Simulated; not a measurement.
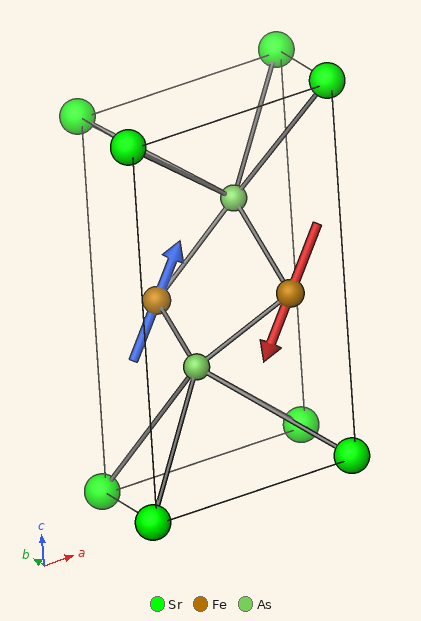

This ball-and-stick model is shown slightly off an axis. One simulation cell is framed, with atoms on its boundary repeated. Arrows are the site magnetic moments above 0.25 μB (those induced on non-metal atoms are left out); longer means larger, in their computed directions (spin part only); red points roughly along the largest moment (counted as +), blue roughly against it and purple across it.

This is the state reached for SrFe$_{2}$As$_{2}$. Theory: DFT, PAW plane waves, PBE, spin-orbit. Numerical settings: wavefunction cutoff 420 eV, a 5×5×3 grid in reciprocal space, Methfessel-Paxton smearing of 0.037 eV, spinor wavefunctions.

> Classify the order and state the moments.

Ferrimagnetic (within this cell). Site moments: 1 Fe +1.3 μB and 1 Fe −0.8 μB. The net spin moment of the whole cell is 0.5 μB.

Shown is a known structure type with the cell strained and the atoms shaken on purpose, as it stood before any relaxation. The program was used for an electronic-structure calculation on it.

At this level of theory the cell isn't at rest (force components up to 3.8 eV/Å), so its distances can differ from those at equilibrium, the more so the softer the solid, and its magnetic state may change on relaxation.

Time and hardware: the run behind this (5 atoms in its input) took 2.6 min of wall time on 2 threads (processor not recorded). The command was `dft run input.yaml --threads 2 --pin off --max-ram 5120MiB --backend cpu --events-out ev --progress --plain --runs-dir out`. The program was a development build.
